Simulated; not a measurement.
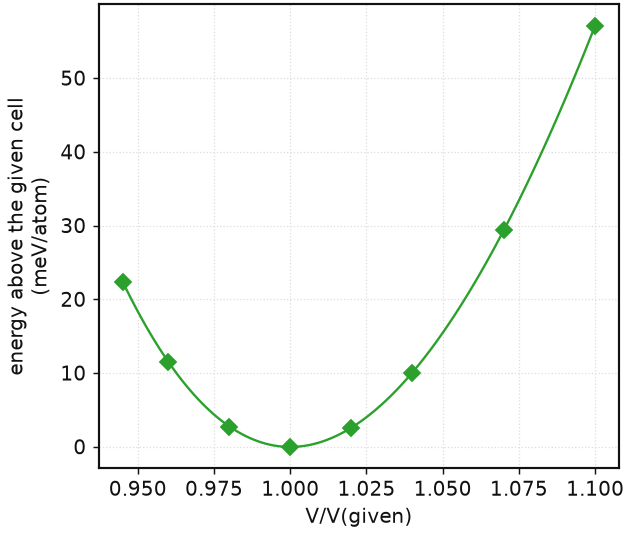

The figure shows the energy above the given cell against V/V(given) for BaThO₃, space group Pm-3m (No. 221) (cell built by us, not taken from a database).

Cell as given: a = 4.593 Å, b = 4.593 Å, c = 4.593 Å, α = 90.00°, β = 90.00°, γ = 90.00°; 5 atoms.

How it was computed, with an electronic-structure code: plane-wave density functional theory, PAW datasets, Gaussian smearing 0.05 eV: equation of state, the given cell scaled in volume with shape and atoms relaxed at each volume (as far as symmetry leaves them free); third-order Birch-Murnaghan fit. Level: PBE, no spin polarisation.

PAW set soft_2; wave cutoff 420 eV; k mesh 6×6×6.

V(given) is 19.38 Å³/atom.

How stiff is the solid, and where is its volume at rest?

Answer. A third-order Birch–Murnaghan fit gives V0 = 19.38 Å³/atom, B0 = 111 GPa and B′ = 4.1.

The computed values:

```json
{"V/V(given)": "0.945", "energy above the given cell (meV/atom)": "22.39"}
{"V/V(given)": "0.960", "energy above the given cell (meV/atom)": "11.53"}
{"V/V(given)": "0.980", "energy above the given cell (meV/atom)": "2.73"}
{"V/V(given)": "1.000", "energy above the given cell (meV/atom)": "0.00"}
{"V/V(given)": "1.020", "energy above the given cell (meV/atom)": "2.55"}
{"V/V(given)": "1.040", "energy above the given cell (meV/atom)": "10.06"}
{"V/V(given)": "1.070", "energy above the given cell (meV/atom)": "29.34"}
{"V/V(given)": "1.100", "energy above the given cell (meV/atom)": "57.12"}
```

Run times: 8 of the runs behind this (PBE single point; inputs of 5 atoms) took 0.39 to 6.3 s of wall time each (median 0.42 s), on 4 threads of AMD EPYC 9R45 (Zen 5). Launch command: `dft run input.yaml --threads 4 --pin off --max-ram 8192MiB --backend cpu --events-out ev --progress --plain --runs-dir out`. The hosts were shared with other jobs. The program was a development build.
